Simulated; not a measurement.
Single-point calculation of Sn

Sn (R-3m, 2 atoms in the cell), computed with DFT, r2SCAN, plane waves, PAW, no spin polarisation.

The structure was built on a prototype by a generator. The geometry comes from this level: r2SCAN (a point of a series of strains). It belongs to a series of runs on one base structure; here: shear_111 strain -3.5%.

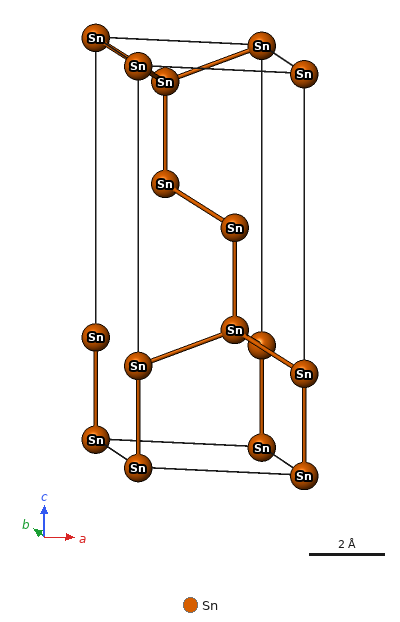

Fig. 1: The input geometry (ball-and-stick view of the cell 3 times as large as that of the calculation, set on its symmetry axes, seen slightly off an axis). Near neighbours in the crystal (not all of them lie inside the picture): Sn has 4 Sn at 2.79 to 2.82 Å.

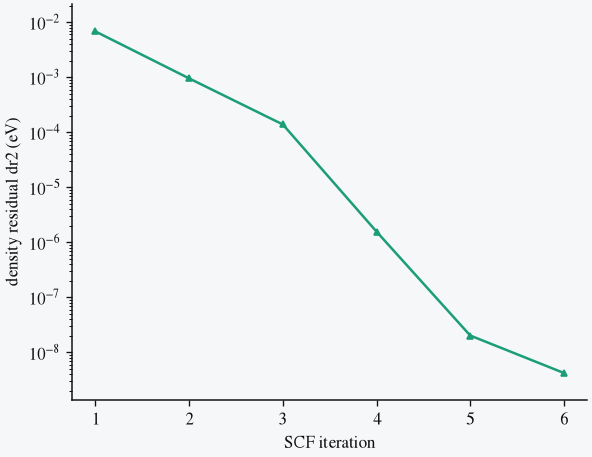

Fig. 2: Convergence of the self-consistent field: density residual dr2 against the SCF iteration. The residual falls at every step.

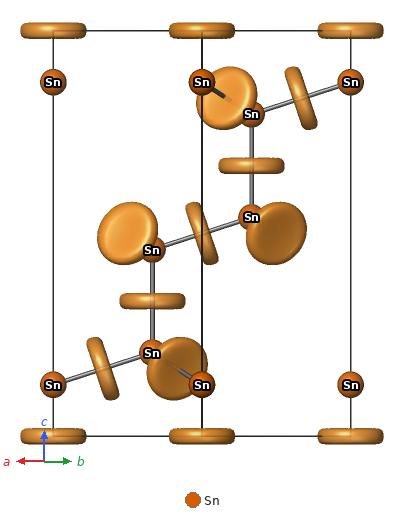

Fig. 3: Isosurface of the electron localisation function at 0.55 (orange), seen along [110]. Only the valence region is drawn (cores and ρ < 0.01 e/Å³ removed). Sticks mark near contacts. The outline is the cell set on symmetry axes. Values along some short contacts: Sn–Sn (2.79 Å): the ELF peaks at about 0.70 between the atoms. The fields are those of the smooth PAW valence density.

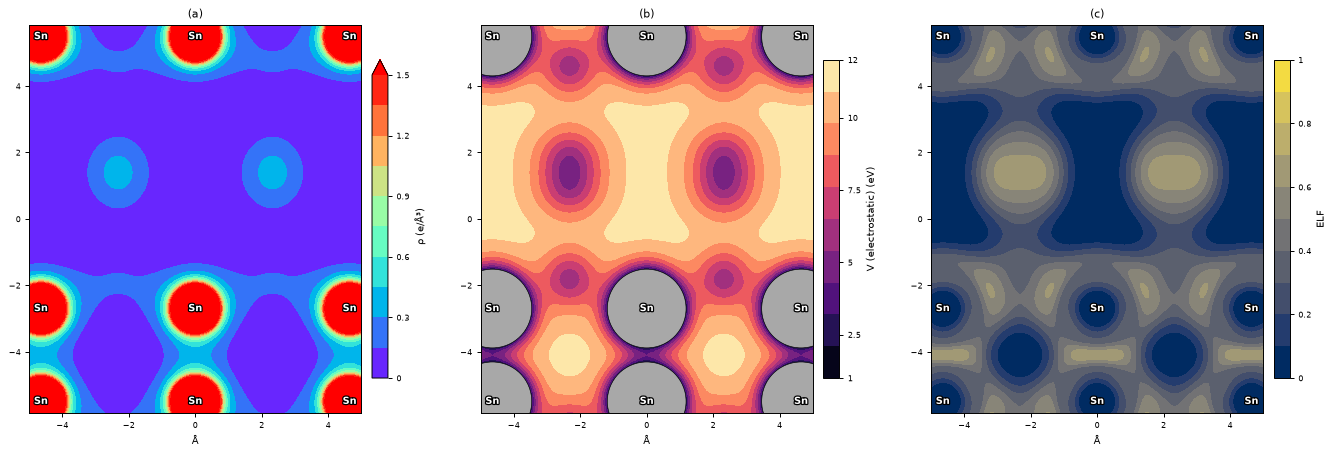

Fig. 4: (a) valence charge density (pseudo); (b) electrostatic potential energy of an electron; (c) electron localisation function on the (100) plane of the conventional cell. Grey discs, where drawn, cover atomic cores. Atoms in the plane: Sn. Sn–Sn (2.79 Å): ρ is about 0.38 e/Å³ halfway; the ELF peaks at about 0.70 between the atoms. Away from the nuclei the density in this plane falls to 0.01 e/Å³ at its lowest. Outside the cores the potential energy rises away from the atoms and is highest about 2.8 Å from the nearest atoms; outside the discs it spans about 10 eV, and its zero is arbitrary.

These pictures come from the run below.

## Input
```yaml
crystal:
  lattice:
    - [-0.0766373948, 3.2078223843, 3.2078223843]
    - [3.2078223843, -0.0766373948, 3.2078223843]
    - [3.2078223843, 3.2078223843, -0.0766373948]
  atoms:
    - { symbol: Sn, position: [-0.0021608171, -0.0021608171, -0.0021608171] }
    - { symbol: Sn, position: [0.2521608171, 0.2521608171, 0.2521608171] }
kpoints:
  mp_grid: { grid: [6, 6, 6] }
  band_path:
    path:
      - [0.0, 0.0, 0.0]
      - [0.5, 0.0, 0.5]
      - [0.625, 0.25, 0.625]
      - [0.375, 0.375, 0.75]
      - [0.5, 0.5, 0.5]
      - [0.5, 0.25, 0.75]
      - [-0.023519, 0.0, 0.023519]
    npoints: 1
hamiltonian:
  xc: r2scan
scf:
  occupations: { method: fermi_dirac, width: 0.02 }
  n_extra_bands: 4
output:
  forces: true
  stress: true
  eigenvalues: true
  write_density: true
  write_potential: true
  elf: true
  volumetric_format: npy
```

Run as:
```bash
dft run input.yaml --threads 4 --pin off --max-ram 3686MiB --backend cpu --events-out ev --progress --plain --runs-dir out
```

## The program's output
```
scf.n_extra_bands = 4 over 14 filled bands (N_el = 28.0): the run solves 18 bands
Engine: dft, aarch64-unknown-linux-gnu
Pseudopotentials: kind: paw
Pseudopotential: Sn, paw, valence charge 14, recommended cutoff 500 eV (meta_gga), Sn.paw
Functional definition: r2SCAN
  parameter k0 = 0.174
  parameter k1 = 0.065
  parameter a1 = 4.9479
  exchange = r2scan_x(k0 = k0, k1 = k1, a1 = a1)
  correlation = r2scan_c
Crystal: 2 atoms, lattice volume = 68.383 Å³
Basis set: ecut = 500 eV, 1759 PW (Γ), exchange–correlation on 144×144×144 points (64 copies of the dense FFT grid, shifted against one another)
Bands: 18, of which v1, the nominal top of the filled ones, is band 14 counted from 1 (13 counted from 0)
Symmetry: 12 space group operations
Space group: R-3m (ITA 166), of the structure as read, at distance tolerance 4.1e-5 Å
k-points: 32 of 216
Non-local potential: Sn, projectors of the file, l = 0: 2, l = 1: 2, l = 2: 2, l = 3: 2
PAW form: soft (Blöchl's): semilocal exchange-correlation on the pseudo side does not see the compensation charge
PAW frozen core: Sn, regenerated for the run's functional (the file was generated under x = pbe(κ = 0.804, μ = 0.2195149727645171), c = pbe(β = 0.06672455060314922))
PAW one-centre angular grid: Sn, 590 points (default); XC on 249 of its mesh's 2787 points in the sphere
Initial density: superposition of atomic densities (neutral atoms: chi_scale 0, normalization atom), corrected by the library's trained network
Initial wavefunctions: pseudopotential atomic-orbital guess
Functional: x = r2scan, c = r2scan; τ floored in thin density (d = 2e-4 eV/Å³)
SCF iter   1: F=—  HF=-12077.217153 eV  |F-HF|=—  |Δ(HF+E_count)|=         —  Δρ=4.95e-3  dr2=6.81e-3  dr2_τ=5.26e-3  ethr=1.77e-3  ⟨swp⟩=6.1  Hψ=3135  notcnv=0
preconditioner: auto → none  [insulator: Δε(μ)=0.127 eV  Ē_g=21.002 eV  σ=0.020 eV  W_gap=0.53  n_scr=14 (ndim 8)  ℏωp=23.8 eV  f_vac=0.093  D(μ)=0.26/eV (n_scr^D=0)  ε∞_Penn≈2.3]
SCF iter   2: F=—  HF=-12077.226244 eV  |F-HF|=—  |Δ(HF+E_count)|=   9.09e-3  Δρ=1.80e-3  dr2=9.55e-4  dr2_τ=2.16e-5  ethr=2.43e-5  ⟨swp⟩=2.8  Hψ=1448  notcnv=0
SCF iter   3: F=—  HF=-12077.226477 eV  |F-HF|=—  |Δ(HF+E_count)|=   2.32e-4  Δρ=6.83e-4  dr2=1.39e-4  dr2_τ=5.06e-6  ethr=3.41e-6  ⟨swp⟩=2.9  Hψ=1079  notcnv=0
SCF iter   4: F=—  HF=-12077.226464 eV  |F-HF|=—  |Δ(HF+E_count)|=   1.26e-5  Δρ=6.02e-5  dr2=1.57e-6  dr2_τ=5.92e-8  ethr=4.95e-7  ⟨swp⟩=3.0  Hψ=1086  notcnv=0
SCF iter   5: F=—  HF=-12077.226461 eV  |F-HF|=—  |Δ(HF+E_count)|=   2.59e-6  Δρ=8.18e-6  dr2=2.03e-8  dr2_τ=8.64e-10  ethr=5.61e-9  ⟨swp⟩=2.0  Hψ=1025  notcnv=0
SCF iter   6: F=-12077.226461 eV  HF=-12077.226461 eV  |F-HF|=3.37e-9  |Δ(HF+E_count)|=   2.01e-8  Δρ=2.27e-6  dr2=4.23e-9  dr2_τ=2.55e-10  ethr=7.25e-11  ⟨swp⟩=6.6  Hψ=3391  notcnv=0
SCF 1 converged in 6 iterations: F = -12077.226461 eV  dr2 = 4.23e-9
  greatest PAW one-centre occupation: 0.990 electrons in one spin orbital (limit 2), on the Sn atom at site 1 (counted from 0), in its partial waves of l = 2
NSCF: frozen V_eff on 7 k-points
SCF converged after 6 iterations
Free energy (F): -12077.226461 eV
Harris-Foulkes:  -12077.226461 eV  (|F-HF|=3.37e-9)
Internal energy: -12077.226177 eV  (E = F + TS)
E sigma→0 (E₀):  -12077.226319 eV
Entropy (-TS):   -0.000284 eV (-0.142 meV/atom)
Fermi energy:    7.659506 eV
--- Per-component energies (eV) ---
  E_band       = -267.214259
  E_kinetic    = 374.301812
  E_local      = -2302.189741  (includes V_loc(G=0)·N_el)
  E_nonlocal   = -64.774132
  E_hartree    = 1327.035866
  E_xc         = -748.145605
  E_vxc        = -207.759363  (∫ρ·V_xc dr)
  E_paw        = -8322.468835  (= ΣΔE_a)
  E_vpaw       = -734.159291  (= ΣTr[D̂ρ^β])
  E_aug_tail   = -0.000001  (compensation charges beyond the density's cutoff)
  E_vtau       = 13.295281  (kinetic-family band-sum trace: ∫τ·v_τ [+ j·A + Jᵃ·Aᵃ] dr)
  E_ewald      = -2342.456181
  E_core_change = 1.470640  (= ΣΔE_core)
  E_smearing   = -0.000284  (= −TS)
  E_closure    = -0.000000  (closes the sum)
  Σ components = -12077.226461   (vs F -12077.226461, Δ=0.00e0)
--- Forces (eV/Å), atoms counted from 1 ---
  atom   1  Sn    -0.00155277    -0.00155277    -0.00155277
  atom   2  Sn     0.00155277     0.00155277     0.00155277
  max |Σ_I F_I| component: 9.11e-18 eV/Å
--- Stress (GPa, compression-positive) ---
        1.689411       0.654546       0.654546
        0.654546       1.689411       0.654546
        0.654546       0.654546       1.689411
  P = ⅓ Tr σ = 1.6894 GPa (16.894 kbar)
--- Band table (eV; the first three rows and the last of 32) ---
  k-point 0: bands = ["-14.7259", "-14.6892", "-14.6892", "-14.6377", "-14.6377", "-14.3287", "-14.3287", "-14.2981", "-14.2981", "-14.2852", "-3.3687", "7.3477", "7.6601", "7.6601", "7.9657", "9.9143", "9.9143", "10.1664"]
  k-point 1: bands = ["-14.7367", "-14.7107", "-14.6873", "-14.6138", "-14.6130", "-14.3468", "-14.3388", "-14.3263", "-14.2803", "-14.2599", "-3.0924", "4.8123", "7.2243", "7.4500", "8.5191", "10.5146", "10.6484", "11.3281"]
  k-point 2: bands = ["-14.7487", "-14.7314", "-14.6802", "-14.5900", "-14.5797", "-14.3660", "-14.3592", "-14.3413", "-14.2643", "-14.2432", "-2.3345", "2.3714", "6.6708", "6.8512", "8.1713", "11.1060", "11.1543", "13.6967"]
  k-point 31: bands = ["-14.7234", "-14.7234", "-14.6664", "-14.5662", "-14.5662", "-14.3819", "-14.3819", "-14.3563", "-14.2675", "-14.2675", "-1.5229", "1.2335", "6.3362", "6.3362", "7.5561", "10.9884", "10.9884", "13.5221"]
```

## File rho_z.tsv
```
# z_ang	rho[e/angstrom^3]
# format = dft-planar-average/11
# lattice	-0.076637395	3.207822384	3.207822384
# lattice	3.207822384	-0.076637395	3.207822384
# lattice	3.207822384	3.207822384	-0.076637395
# sites	2
# site	50	-0.013697436	-0.013697436	-0.013697436
# site	50	1.598449279	1.598449279	1.598449279
0.000000	8.132767e-1
0.126033	8.048616e-1
0.252066	7.562161e-1
0.378099	6.967651e-1
0.504133	6.574108e-1
0.630166	6.574108e-1
0.756199	6.967651e-1
0.882232	7.562161e-1
1.008265	8.048616e-1
1.134298	8.132767e-1
1.260331	7.665938e-1
1.386365	6.703664e-1
1.512398	5.459017e-1
1.638431	4.188547e-1
1.764464	3.087162e-1
1.890497	2.243804e-1
2.016530	1.656469e-1
2.142563	1.273672e-1
2.268597	1.032646e-1
2.394630	8.817734e-2
2.520663	7.874930e-2
2.646696	7.315613e-2
2.772729	7.053081e-2
2.898762	7.053081e-2
3.024795	7.315613e-2
3.150829	7.874930e-2
3.276862	8.817734e-2
3.402895	1.032646e-1
3.528928	1.273672e-1
3.654961	1.656469e-1
3.780994	2.243804e-1
3.907027	3.087162e-1
4.033061	4.188547e-1
4.159094	5.459017e-1
4.285127	6.703664e-1
4.411160	7.665938e-1
```

## File v_z.tsv
```
# z_ang	v_es[eV]	v_tot[eV]
# format = dft-planar-average/11
# xc	r2scan
# density_cutoff_ev	2000
# datasets	Sn=:simpson_from_first_knot:soft:shift=0
# lattice	-0.076637395	3.207822384	3.207822384
# lattice	3.207822384	-0.076637395	3.207822384
# lattice	3.207822384	3.207822384	-0.076637395
# sites	2
# site	50	-0.013697436	-0.013697436	-0.013697436
# site	50	1.598449279	1.598449279	1.598449279
0.000000	5.818225e0	-6.672937e0
0.126033	5.005763e0	-7.684063e0
0.252066	4.078437e0	-8.709414e0
0.378099	3.281639e0	-9.531233e0
0.504133	2.824590e0	-9.959594e0
0.630166	2.824590e0	-9.959594e0
0.756199	3.281639e0	-9.531233e0
0.882232	4.078437e0	-8.709414e0
1.008265	5.005763e0	-7.684063e0
1.134298	5.818225e0	-6.672937e0
1.260331	6.322987e0	-5.783615e0
1.386365	6.473381e0	-5.071773e0
1.512398	6.394602e0	-4.470980e0
1.638431	6.277222e0	-3.798451e0
1.764464	6.279964e0	-2.969050e0
1.890497	6.513603e0	-1.960259e0
2.016530	7.012379e0	-7.590349e-1
2.142563	7.719764e0	4.822818e-1
2.268597	8.498892e0	1.572148e0
2.394630	9.187607e0	2.479647e0
2.520663	9.679201e0	3.166187e0
2.646696	9.974016e0	3.572568e0
2.772729	1.011495e1	3.745135e0
2.898762	1.011495e1	3.745135e0
3.024795	9.974016e0	3.572568e0
3.150829	9.679201e0	3.166187e0
3.276862	9.187607e0	2.479647e0
3.402895	8.498892e0	1.572148e0
3.528928	7.719764e0	4.822818e-1
3.654961	7.012379e0	-7.590349e-1
3.780994	6.513603e0	-1.960259e0
3.907027	6.279964e0	-2.969050e0
4.033061	6.277222e0	-3.798451e0
4.159094	6.394602e0	-4.470980e0
4.285127	6.473381e0	-5.071773e0
4.411160	6.322987e0	-5.783615e0
```

## Summary

- outcome: converged
- space group (tolerance 0.01 Å): R-3m (166)
- electrons treated: 28
- free energy: −12077.2265 eV
- Fermi energy: 7.660 eV
- band gap: none (metallic)
- pressure: 1.69 GPa
- largest force (length of the vector): 0.003 eV/Å
- hardware: 4 threads of Arm Neoverse N1, 98 GiB of memory available, shared host
- wall time: 4.5 s (CPU time 15 s)
- peak memory: 0.55 GiB
